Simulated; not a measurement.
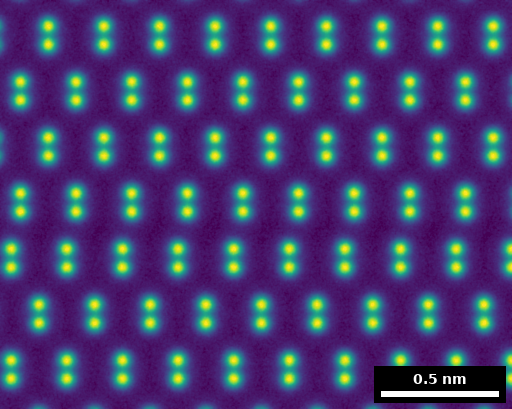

HAADF-like image of Pt (P6_3/mmc, No. 194) along [101]. The image is simulated as a sum over atoms of Z^1.8, blurred by a 0.50 Å probe (no channelling). The probe carries 25 % of its weight in a tail 2.5 times as wide. The display is stretched by a gamma of 0.65; percentages refer to the linear signal. Shot noise was added.

One planar defect was built into the perfect crystal by geometry alone, without relaxation. Host structure: the end point of a relaxation at fixed volume with DFT PBE, spin-orbit coupling, plane waves, PAW; the starting structure was generated, so it need not be a known form of this composition.

Question: Find the planar defect and say what kind it is.

Answer: A planar fault (a stacking fault) runs horizontally about 10 Å below the top edge. The part above it is shifted along the boundary by 2/3 of the 2.39 Å repeat of the rows (1.6 Å to the right, the same as 0.8 Å to the left); both parts keep the same orientation.

The PBE fixed-volume relaxation with spin-orbit coupling behind this (2 atoms in its input) took 61 s of wall time on 4 threads (processor not recorded). The program was a development build.
